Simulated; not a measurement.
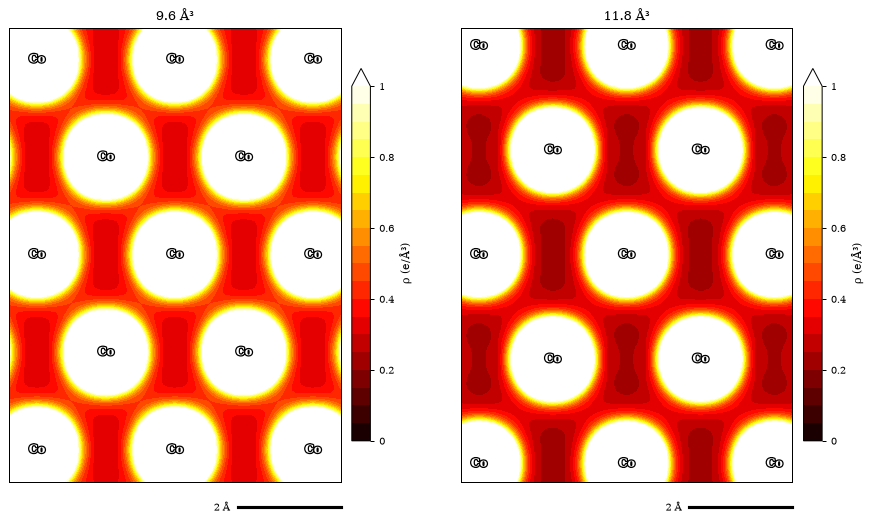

Co. The valence pseudo-density of cells scaled evenly to different volumes (given per atom above each panel), on the (101̄) plane of each (indices in the axes of the cell below), at one length scale and on one colour scale.

A generated structure, not necessarily the stable one; spin-polarised.

Computed with DFT, revPBE, plane waves (420 eV) with PAW, scalar-relativistic.

The largest cell:

```
Co
1.0
     2.86489    0.00000    0.00000
     0.00000    2.86489    0.00000
     0.00000    0.00000    2.86489
Co
2
Direct
  0.00000 0.00000 0.00000
  0.50000 0.50000 0.50000
```

| volume (Å³/atom) | Co–Co contact in the plane (Å) | ρ at its midpoint (e/Å³) | pressure (GPa) | largest moment (μB) | 
| --- | --- | --- | --- | --- |
| 9.58 | 2.317 | 0.448 | 47.1 | 1.70 | 
| 10.02 | 2.352 | ? | ? | ? | 
| 11.76 | 2.481 | 0.333 | −6.3 | 1.88 | 

What values belong in the row with question marks?

Over the known rows ln ρ falls by 1.81 per Å of Co–Co distance (the line through the two), which gives 0.421 e/Å³ at 2.352 Å; the calculation gives 0.420 e/Å³. For the pressure, a straight line in volume between the neighbouring rows gives 36.3 GPa; the calculation gives 31.3, lower because pressure rises ever faster on compression. For the largest moment, a straight line in volume between the neighbouring rows gives 1.74 μB; the calculation gives 1.75.

Time and hardware: 3 timed runs behind this (revPBE equation of state; inputs of 2 atoms) took 2.5 to 3.3 s of wall time each, on 2 threads of Intel Xeon Platinum 8559C (Emerald Rapids). Launch command: `dft run input.yaml --threads 2 --pin off --max-ram 5120MiB --backend cpu --events-out ev --progress --plain --runs-dir out`. The hosts were shared, and the program was a development build.
